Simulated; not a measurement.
TiPbO$_{3}$: band-structure calculation

The run: band-structure calculation of TiPbO$_{3}$ (Pm-3m, 5 atoms in the cell). Method and program: DFT, PBE with spin-orbit coupling, plane waves, PAW.

The structure was built on a prototype by a generator; it need not be a known phase. The geometry comes from this level: r2SCAN. Figures and captions count atoms from 1; the log counts them from 0 in places.

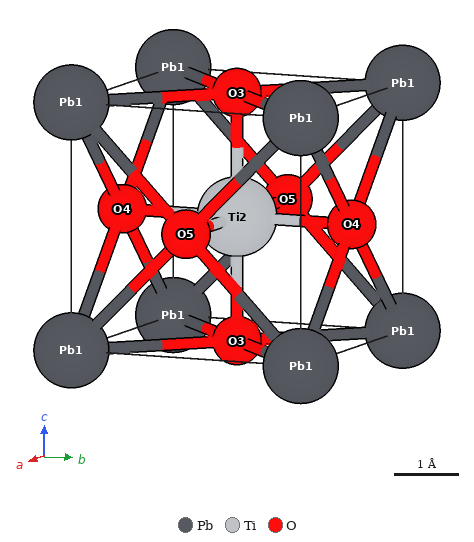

*The structure as given in the input (ball-and-stick view of the cell of the calculation, seen slightly off an axis; atoms are numbered from 1 in the order of the input).*

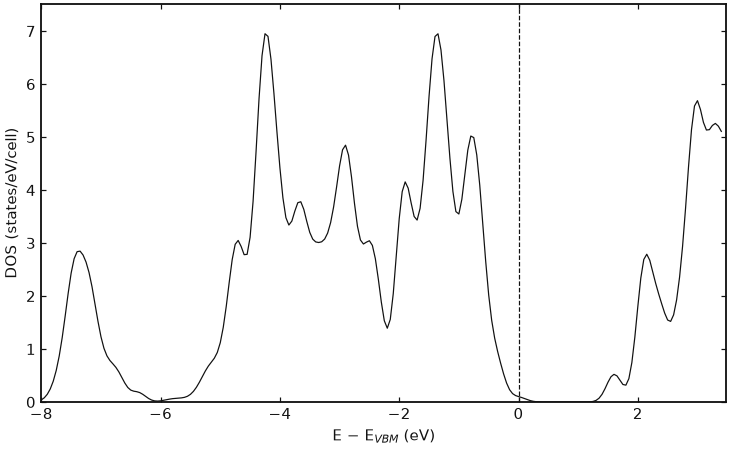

*Density of states (the curve is built from the levels of the k mesh with Gaussians 0.3 eV wide, which also blur the band edges), with energies from the valence-band top.*

There is a gap of 1.59 eV on the k-point mesh. Small ripples come from the finite k-point mesh.

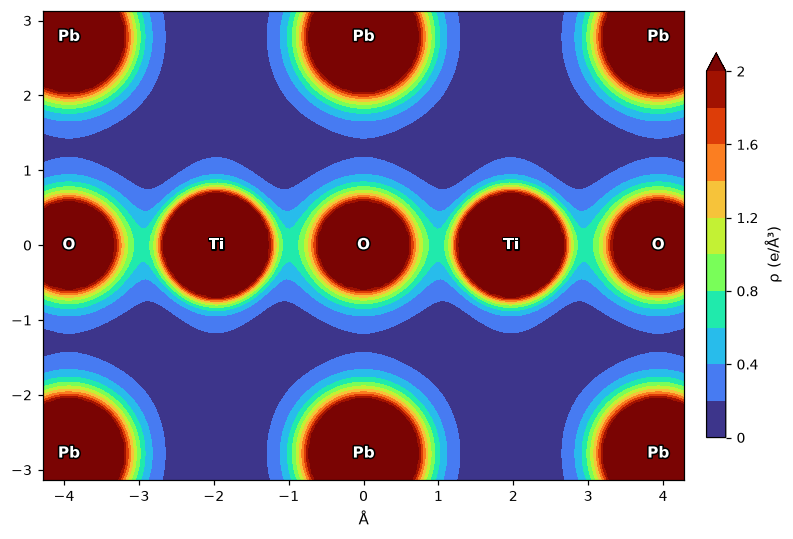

*Valence electron density on the (101) plane of the conventional cell.*

The section cuts through Pb, Ti and O sites. Ti–O (1.97 Å): the density is about 0.68 e/Å³ at the midpoint. Pb–O (2.78 Å): the density is about 0.19 e/Å³ at the midpoint. Away from the nuclei the density in this plane falls to 0.05 e/Å³ at its lowest. In a PAW calculation such maps are meaningful between the atoms, not at the nuclei.

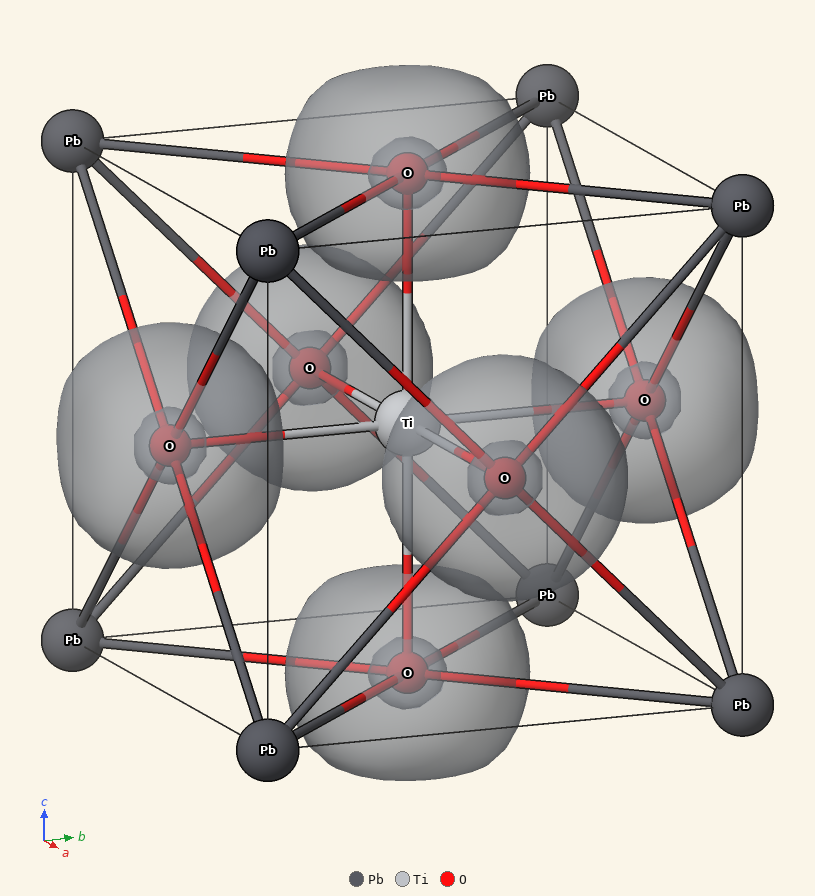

*Isosurface of the electron localisation function at 0.6 (grey), seen slightly off an axis. Only the valence region is drawn (cores and ρ < 0.01 e/Å³ removed). Sticks mark near contacts. The outline is the cell set on symmetry axes.*

Along the contacts the grid gives the following. Ti–O (1.97 Å): the ELF is about 0.20 at the midpoint.

The input and output of the run follow.

## The input
```yaml
crystal:
  lattice:
    - [3.9350668454, 0.0, 0.0]
    - [0.0, 3.9350668454, 0.0]
    - [0.0, 0.0, 3.9350668454]
  atoms:
    - { symbol: Pb, position: [0.0, 0.0, 0.0] }
    - { symbol: Ti, position: [0.5, 0.5, 0.5] }
    - { symbol: O, position: [0.5, 0.5, 0.0] }
    - { symbol: O, position: [0.5, 0.0, 0.5] }
    - { symbol: O, position: [0.0, 0.5, 0.5] }
kpoints:
  mp_grid: { grid: [6, 6, 6] }
  band_path:
    path:
      - [0.0, 0.0, 0.0]
      - [0.0, 0.5, 0.0]
      - [0.5, 0.5, 0.0]
      - [0.5, 0.5, 0.5]
      - [0.0, 0.0, 0.5]
    npoints: 1
hamiltonian:
  xc: pbe
scf:
  occupations: { method: fixed }
  n_extra_bands: 10
magnetization:
  noncollinear: true
  spin_orbit: true
output:
  forces: true
  stress: true
  eigenvalues: true
  write_density: true
  write_potential: true
  elf: true
  volumetric_format: npy
```

Run as:
```bash
dft run input.yaml --threads 4 --pin off --max-ram 7372MiB --backend cpu --events-out ev --progress --plain --runs-dir out
```

## Output
```
scf.n_extra_bands = 10 over 44 filled bands (N_el = 44.0): the run solves 54 bands
Engine: dft, aarch64-unknown-linux-gnu
Pseudopotentials: kind: paw_fr
Pseudopotential: Pb, paw_fr, valence charge 14, recommended cutoff 420 eV (normal), Pb.paw#standard-fr
Pseudopotential: Ti, paw_fr, valence charge 12, recommended cutoff 420 eV (normal), Ti.paw#standard-fr
Pseudopotential: O, paw_fr, valence charge 6, recommended cutoff 420 eV (normal), O.paw#standard-fr
Functional definition: PBE
  parameter kappa = 0.804
  parameter beta = 0.06672455060314922
  exchange = pbe_x(kappa = kappa, mu = beta*pi^2/3)
  correlation = pbe_c(beta = beta)
non-collinear run that drives no moment, with spin-orbit: no starting moment large enough to seed its density (crystal.atoms[].spin), no starting occupations that ask for one, no magnetisation constraint and no magnetic field, so the semilocal B_xc is pinned to zero
Crystal: 5 atoms, lattice volume = 60.934 Å³
Basis set: ecut = 420 eV, 1213 PW (Γ), exchange–correlation on 54×54×54 points (8 copies of the dense FFT grid, shifted against one another)
Bands: 54, of which v1, the nominal top of the filled ones, is band 44 counted from 1 (43 counted from 0)
Symmetry: 48 space group operations + 48 with time reversal
Magnetic group: BNS 221.93 (UNI 1595), of the structure as read, at distance tolerance 3.9e-5 Å
k-points: 20 of 216
Projection manifold: j_resolved (fully-relativistic pseudo-atomic orbitals)
Non-local potential: Pb, projectors of the file, l = 0: 2, l = 1: 4, l = 2: 4, l = 3: 4
Non-local potential: Ti, projectors of the file, l = 0: 3, l = 1: 4, l = 2: 6, l = 3: 2
Non-local potential: O, projectors of the file, l = 0: 2, l = 1: 4, l = 2: 2
PAW form: soft (Blöchl's): semilocal exchange-correlation on the pseudo side does not see the compensation charge
PAW one-centre angular grid: Pb, 590 points (default); XC on 96 Gauss nodes
PAW one-centre angular grid: Ti, 590 points (default); XC on 96 Gauss nodes
PAW one-centre angular grid: O, 110 points (default); XC on 64 Gauss nodes
Initial density: superposition of atomic densities (chi_scale 0.1, normalization cell, long waves kept (reshape's long-wave potential 0.00 eV rms))
Initial wavefunctions: pseudopotential atomic-orbital guess
Functional: x = pbe(κ = 0.804, μ = 0.2195149727645171), c = pbe(β = 0.06672455060314922)
SCF iter   1: F=—  HF=-16151.522903 eV  |F-HF|=—  |Δ(HF+E_count)|=         —  Δρ=5.53e-2  dr2=2.83e0  dr2_m=0.00e0 (ungated)  ethr=3.10e-3  |M|=0.00e0 ∫|m|=0.00e0 μB  |m|>n=0.0e0 m-floor=0.0e0 τ_xc=0.0e0  β_m=0.30  ⟨swp⟩=4.8  Hψ=2360  notcnv=0  defer=82
preconditioner: auto → Resta (q_TF=auto, 2.584 Å⁻¹)  ε∞=6.9  [insulator: Δε(μ)=0.720 eV  Ē_g=11.745 eV  n_scr=18 (ndim 8)  ℏωp=28.5 eV  f_vac=0.000  ε∞_Penn≈6.9]
spin=Noncollinear: Resta preconditioning applied to the charge; magnetization (m_x, m_y, m_z) channels mix plain (no charge-response kernel on spin).
SCF iter   2: F=—  HF=-16151.105278 eV  |F-HF|=—  |Δ(HF+E_count)|=   4.18e-1  Δρ=3.81e-2  dr2=1.40e0  dr2_m=0.00e0 (ungated)  ethr=3.10e-3  |M|=0.00e0 ∫|m|=0.00e0 μB  |m|>n=0.0e0 m-floor=0.0e0 τ_xc=0.0e0  β_m=0.58  ⟨swp⟩=2.0  Hψ=692  notcnv=0  defer=94
SCF iter   3: F=—  HF=-16150.794761 eV  |F-HF|=—  |Δ(HF+E_count)|=   3.11e-1  Δρ=1.82e-2  dr2=2.40e-1  dr2_m=0.00e0 (ungated)  ethr=3.10e-3  |M|=0.00e0 ∫|m|=0.00e0 μB  |m|>n=0.0e0 m-floor=0.0e0 τ_xc=0.0e0  β_m=0.57  ⟨swp⟩=2.5  Hψ=863  notcnv=0  defer=92
SCF iter   4: F=—  HF=-16150.754822 eV  |F-HF|=—  |Δ(HF+E_count)|=   3.99e-2  Δρ=7.66e-3  dr2=2.70e-2  dr2_m=0.00e0 (ungated)  ethr=5.46e-4  |M|=0.00e0 ∫|m|=0.00e0 μB  |m|>n=0.0e0 m-floor=0.0e0 τ_xc=0.0e0  β_m=0.62  ⟨swp⟩=2.4  Hψ=905  notcnv=0  defer=90
SCF iter   5: F=—  HF=-16150.752195 eV  |F-HF|=—  |Δ(HF+E_count)|=   2.63e-3  Δρ=1.64e-3  dr2=1.52e-3  dr2_m=0.00e0 (ungated)  ethr=6.14e-5  |M|=0.00e0 ∫|m|=0.00e0 μB  |m|>n=0.0e0 m-floor=0.0e0 τ_xc=0.0e0  β_m=0.81  ⟨swp⟩=2.5  Hψ=770  notcnv=0  defer=116
SCF iter   6: F=—  HF=-16150.752857 eV  |F-HF|=—  |Δ(HF+E_count)|=   6.63e-4  Δρ=4.17e-4  dr2=8.93e-5  dr2_m=0.00e0 (ungated)  ethr=3.46e-6  |M|=0.00e0 ∫|m|=0.00e0 μB  |m|>n=0.0e0 m-floor=0.0e0 τ_xc=0.0e0  β_m=0.90  ⟨swp⟩=2.4  Hψ=761  notcnv=0  defer=118
SCF iter   7: F=—  HF=-16150.752907 eV  |F-HF|=—  |Δ(HF+E_count)|=   5.02e-5  Δρ=7.41e-5  dr2=2.47e-6  dr2_m=0.00e0 (ungated)  ethr=2.03e-7  |M|=0.00e0 ∫|m|=0.00e0 μB  |m|>n=0.0e0 m-floor=0.0e0 τ_xc=0.0e0  β_m=0.95  ⟨swp⟩=2.2  Hψ=876  notcnv=0  defer=98
SCF iter   8: F=—  HF=-16150.752911 eV  |F-HF|=—  |Δ(HF+E_count)|=   3.23e-6  Δρ=1.65e-5  dr2=1.69e-7  dr2_m=0.00e0 (ungated)  ethr=5.62e-9  |M|=0.00e0 ∫|m|=0.00e0 μB  |m|>n=0.0e0 m-floor=0.0e0 τ_xc=0.0e0  β_m=0.98  ⟨swp⟩=2.0  Hψ=829  notcnv=0  defer=98
SCF iter   9: F=-16150.752911 eV  HF=-16150.752911 eV  |F-HF|=2.90e-9  |Δ(HF+E_count)|=   8.45e-8  Δρ=3.20e-6  dr2=5.10e-9  dr2_m=0.00e0 (ungated)  ethr=2.27e-10  |M|=0.00e0 ∫|m|=0.00e0 μB  |m|>n=0.0e0 m-floor=0.0e0 τ_xc=0.0e0  ⟨swp⟩=15.7  Hψ=4258  notcnv=0
SCF 1 converged in 9 iterations: F = -16150.752911 eV  dr2 = 5.10e-9
  greatest PAW one-centre occupation: 0.999 electrons in one spin orbital (limit 2), on the Ti atom at site 1 (counted from 0), in its partial waves of l = 0
NSCF: frozen V_eff on 5 k-points
SCF converged after 9 iterations
Magnetization: |M| = 0.0000 μB,  M = (+0.0000, +0.0000, +0.0000) μB
Absolute magnetization: 0.0000 μB (∫|m|)
  site 0: m = (+0.0000, +0.0000, +0.0000) μB, |m| = 0.0000 μB  (R = 1.15 Å)
  site 1: m = (+0.0000, +0.0000, +0.0000) μB, |m| = 0.0000 μB  (R = 0.81 Å)
  site 2: m = (+0.0000, +0.0000, +0.0000) μB, |m| = 0.0000 μB  (R = 0.81 Å)
  site 3: m = (+0.0000, +0.0000, +0.0000) μB, |m| = 0.0000 μB  (R = 0.81 Å)
  site 4: m = (+0.0000, +0.0000, +0.0000) μB, |m| = 0.0000 μB  (R = 0.81 Å)
Free energy (F): -16150.752911 eV
Harris-Foulkes:  -16150.752911 eV  (|F-HF|=2.90e-9)
Internal energy: -16150.752911 eV  (E = F + TS)
E sigma→0 (E₀):  -16150.752911 eV
Fermi energy:    10.922900 eV
--- Per-component energies (eV) ---
  E_band       = -151.032135
  E_kinetic    = 1085.813057
  E_local      = -2546.256131  (includes V_loc(G=0)·N_el)
  E_nonlocal   = 496.994926
  E_hartree    = 977.333313
  E_xc         = -543.206023
  E_vxc        = -541.426375  (∫ρ·V_xc dr)
  E_paw        = -11959.530909  (= ΣΔE_a)
  E_vpaw       = -600.829527  (= ΣTr[D̂ρ^β])
  E_aug_tail   = 0.007408  (compensation charges beyond the density's cutoff)
  E_ewald      = -3661.908553
  E_smearing   = -0.000000  (= −TS)
  E_closure    = 0.000000  (closes the sum)
  Σ components = -16150.752911   (vs F -16150.752911, Δ=0.00e0)
--- Forces (eV/Å), atoms counted from 1 ---
  atom   1  Pb     0.00000000    -0.00000000     0.00000000
  atom   2  Ti    -0.00000000    -0.00000000     0.00000000
  atom   3  O      0.00000000     0.00000000    -0.00000000
  atom   4  O      0.00000000    -0.00000000    -0.00000000
  atom   5  O      0.00000000    -0.00000000    -0.00000000
  max |Σ_I F_I| component: 6.65e-29 eV/Å
--- Stress (GPa, compression-positive) ---
        4.295270       0.000000       0.000000
       -0.000000       4.295270       0.000000
        0.000000       0.000000       4.295270
  P = ⅓ Tr σ = 4.2953 GPa (42.953 kbar)
--- Band table (eV; the first three rows and the last of 20) ---
  k-point 0: bands = ["-45.9716", "-45.9716", "-22.6574", "-22.6574", "-22.0004", "-22.0004", "-22.0004", "-22.0004", "-7.1559", "-7.1559", "-6.3570", "-6.3570", "-6.3570", "-6.3570", "-5.7232", "-5.7232", "-5.7232", "-5.7232", "-3.5458", "-3.5458", "-3.5151", "-3.5151", "-3.5151", "-3.5151", "5.0585", "5.0585", "6.7934", "6.7934", "7.0322", "7.0322", "7.0322", "7.0322", "9.3398", "9.3398", "9.3398", "9.3398", "9.3560", "9.3560", "9.7803", "9.7803", "9.9021", "9.9021", "9.9021", "9.9021", "12.5130", "12.5130", "12.5130", "12.5130", "12.5492", "12.5492", "14.7085", "14.7085", "14.7085", "14.7085"]
  k-point 1: bands = ["-45.9713", "-45.9713", "-22.6621", "-22.6621", "-22.0113", "-22.0113", "-21.9998", "-21.9998", "-7.0305", "-7.0305", "-6.3292", "-6.3292", "-6.3177", "-6.3177", "-5.7468", "-5.7468", "-5.7081", "-5.7081", "-3.5564", "-3.5564", "-3.5404", "-3.5404", "-3.5119", "-3.5119", "4.5433", "4.5433", "6.9611", "6.9611", "7.1382", "7.1382", "7.2782", "7.2782", "9.0654", "9.0654", "9.0841", "9.0841", "9.2874", "9.2874", "9.4870", "9.4870", "9.7668", "9.7668", "9.8275", "9.8275", "12.5256", "12.5256", "13.0009", "13.0009", "13.0260", "13.0260", "14.7093", "14.7093", "15.4399", "15.4399"]
  k-point 2: bands = ["-45.9708", "-45.9708", "-22.6718", "-22.6718", "-22.0324", "-22.0324", "-21.9985", "-21.9985", "-6.7658", "-6.7658", "-6.2785", "-6.2785", "-6.2240", "-6.2240", "-5.8081", "-5.8081", "-5.6747", "-5.6747", "-3.6023", "-3.6023", "-3.5665", "-3.5665", "-3.5054", "-3.5054", "3.9200", "3.9200", "6.6840", "6.6840", "7.2835", "7.2835", "7.4173", "7.4173", "8.4510", "8.4510", "8.4868", "8.4868", "9.1763", "9.1763", "9.8058", "9.8058", "9.8616", "9.8616", "10.1201", "10.1201", "12.5281", "12.5281", "13.8165", "13.8165", "13.8423", "13.8423", "14.3601", "14.3601", "14.7108", "14.7108"]
  k-point 19: bands = ["-45.9683", "-45.9683", "-22.7106", "-22.7106", "-22.0609", "-22.0609", "-22.0609", "-22.0609", "-6.4167", "-6.4167", "-6.4167", "-6.4167", "-5.7761", "-5.7761", "-5.3039", "-5.3039", "-5.3039", "-5.3039", "-3.4062", "-3.4062", "-3.4062", "-3.4062", "-3.3029", "-3.3029", "5.1868", "5.1868", "5.2998", "5.2998", "5.4841", "5.4841", "5.4841", "5.4841", "5.9315", "5.9315", "6.4206", "6.4206", "6.4206", "6.4206", "10.4607", "10.4607", "10.4795", "10.4795", "10.4795", "10.4795", "14.3158", "14.3158", "14.5877", "14.5877", "14.5877", "14.5877", "16.4793", "16.4793", "18.1520", "18.1520"]
```

## File rho_z.tsv
```
# z_ang	rho[e/angstrom^3]	m_x[e/angstrom^3]	m_y[e/angstrom^3]	m_z[e/angstrom^3]	m_norm[e/angstrom^3]
# format = dft-planar-average/11
# lattice	3.935066845	0.000000000	0.000000000
# lattice	0.000000000	3.935066845	0.000000000
# lattice	0.000000000	0.000000000	3.935066845
# sites	5
# site	82	0.000000000	0.000000000	0.000000000
# site	22	1.967533423	1.967533423	1.967533423
# site	8	1.967533423	1.967533423	0.000000000
# site	8	1.967533423	0.000000000	1.967533423
# site	8	0.000000000	1.967533423	1.967533423
0.000000	1.166889e0	0.000000e0	0.000000e0	0.000000e0	0.000000e0
0.145743	1.094927e0	0.000000e0	0.000000e0	0.000000e0	0.000000e0
0.291486	9.080140e-1	0.000000e0	0.000000e0	0.000000e0	0.000000e0
0.437230	6.764976e-1	0.000000e0	0.000000e0	0.000000e0	0.000000e0
0.582973	4.711481e-1	0.000000e0	0.000000e0	0.000000e0	0.000000e0
0.728716	3.262459e-1	0.000000e0	0.000000e0	0.000000e0	0.000000e0
0.874459	2.445257e-1	0.000000e0	0.000000e0	0.000000e0	0.000000e0
1.020203	2.208743e-1	0.000000e0	0.000000e0	0.000000e0	0.000000e0
1.165946	2.601328e-1	0.000000e0	0.000000e0	0.000000e0	0.000000e0
1.311689	3.902453e-1	0.000000e0	0.000000e0	0.000000e0	0.000000e0
1.457432	6.447538e-1	0.000000e0	0.000000e0	0.000000e0	0.000000e0
1.603175	1.003803e0	0.000000e0	0.000000e0	0.000000e0	0.000000e0
1.748919	1.355888e0	0.000000e0	0.000000e0	0.000000e0	0.000000e0
1.894662	1.567826e0	0.000000e0	0.000000e0	0.000000e0	0.000000e0
2.040405	1.567826e0	0.000000e0	0.000000e0	0.000000e0	0.000000e0
2.186148	1.355888e0	0.000000e0	0.000000e0	0.000000e0	0.000000e0
2.331891	1.003803e0	0.000000e0	0.000000e0	0.000000e0	0.000000e0
2.477635	6.447538e-1	0.000000e0	0.000000e0	0.000000e0	0.000000e0
2.623378	3.902453e-1	0.000000e0	0.000000e0	0.000000e0	0.000000e0
2.769121	2.601328e-1	0.000000e0	0.000000e0	0.000000e0	0.000000e0
2.914864	2.208743e-1	0.000000e0	0.000000e0	0.000000e0	0.000000e0
3.060608	2.445257e-1	0.000000e0	0.000000e0	0.000000e0	0.000000e0
3.206351	3.262459e-1	0.000000e0	0.000000e0	0.000000e0	0.000000e0
3.352094	4.711481e-1	0.000000e0	0.000000e0	0.000000e0	0.000000e0
3.497837	6.764976e-1	0.000000e0	0.000000e0	0.000000e0	0.000000e0
3.643580	9.080140e-1	0.000000e0	0.000000e0	0.000000e0	0.000000e0
3.789324	1.094927e0	0.000000e0	0.000000e0	0.000000e0	0.000000e0
```

## Results in brief

| quantity | value |
| --- | --- |
| outcome | converged |
| space group (tolerance 0.01 Å) | Pm-3m (221) |
| electrons treated | 44 |
| free energy | −16150.7529 eV |
| Fermi energy | 10.923 eV |
| gap on the k-point mesh | 1.59 eV |
| net moment of the cell | 0.00 μB |
| integrated absolute moment | 0.00 μB |
| pressure | 4.30 GPa |
| largest force (length of the vector) | under 0.001 eV/Å |
| hardware | 4 threads of Arm Neoverse V1, 24 GiB of memory available, shared host |
| wall time | 6.7 s (CPU time 24 s) |
| peak memory | 0.68 GiB |
